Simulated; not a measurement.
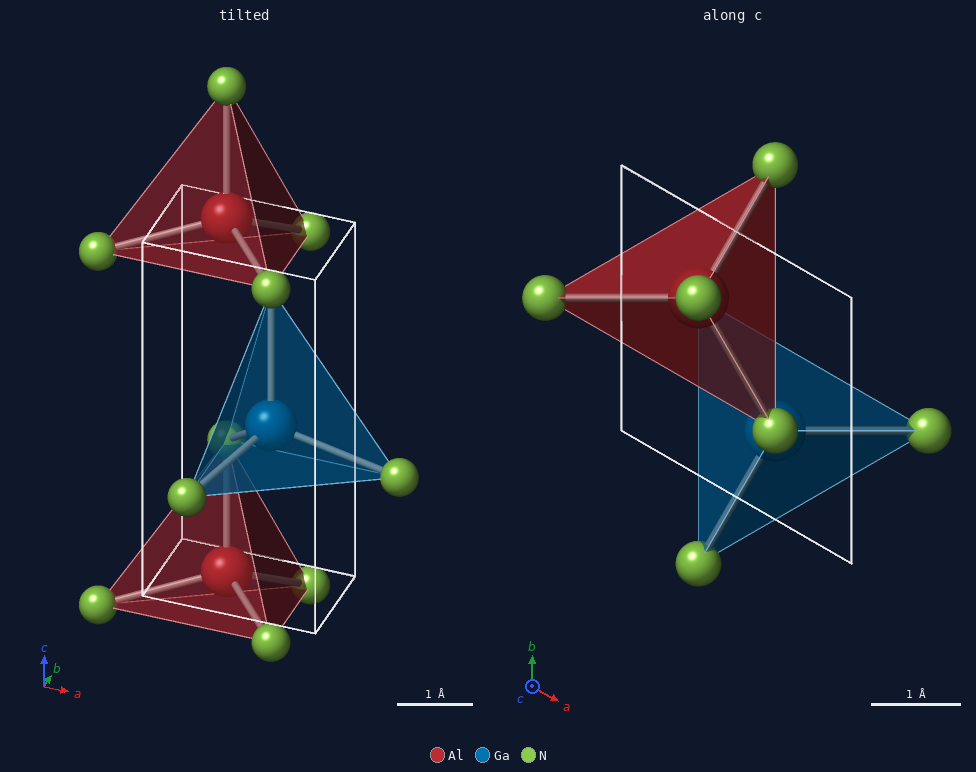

This polyhedral model is shown slightly off an axis and along the c axis. The wireframe shows the conventional unit cell. Some atoms of the next cells are drawn as well.

AlGaN2, space group P3m1 (No. 156), a = 3.019 Å, b = 3.019 Å, c = 4.891 Å, α = 90.00°, β = 90.00°, γ = 120.00°. Starting structure: a structure type filled with these elements by a generator (whether the compound takes this form wasn't checked). The cell was then strained or its atoms displaced on purpose. A calculation with the program used it as input.

This one geometry was computed with an electronic-structure code (DFT, plane waves, PAW) at three levels of theory: PBE, r2SCAN and HSE06. It was relaxed with r2SCAN and then strained.

**Which level gives the highest pressure at this volume, and what does that say about its equilibrium volume?**

Highest: PBE (37.3 GPa), which points to the largest equilibrium volume. Lowest, with the smallest volume: r2SCAN (31.7 GPa) and HSE06 (31.4 GPa). Levels within 0.5 GPa of each other can't be told apart.

**How does the band gap change with the level of theory?**

PBE: a gap of 3.77 eV, direct; r2SCAN: a gap of 4.32 eV, direct; HSE06: a gap of 5.20 eV, direct.

**Collect the results in a table.**

| level | cutoff (eV) | k-mesh of the run's cell | gap (eV) | pressure (GPa) |
| --- | --- | --- | --- | --- |
| PBE | 420 | 12×12×6 | 3.77 | 37.3 |
| r2SCAN | 500 | 12×12×6 | 4.32 | 31.7 |
| HSE06 | 420 | 6×6×4 | 5.20 | 31.4 |

Gaps are taken on the k-mesh, the band path or extra points of each run.

Wall time of the runs with 4 atoms in the input: PBE single point, 2.6 s; r2SCAN single point, 5.9 s; HSE06 single point, 27 s. They ran on 4 threads (processor not recorded). Launch command: `dft run input.yaml --threads 4 --pin off --max-ram 3686MiB --backend cpu --events-out ev --progress --plain --runs-dir out`. Each time covers all that its run computed. The program was a development build.
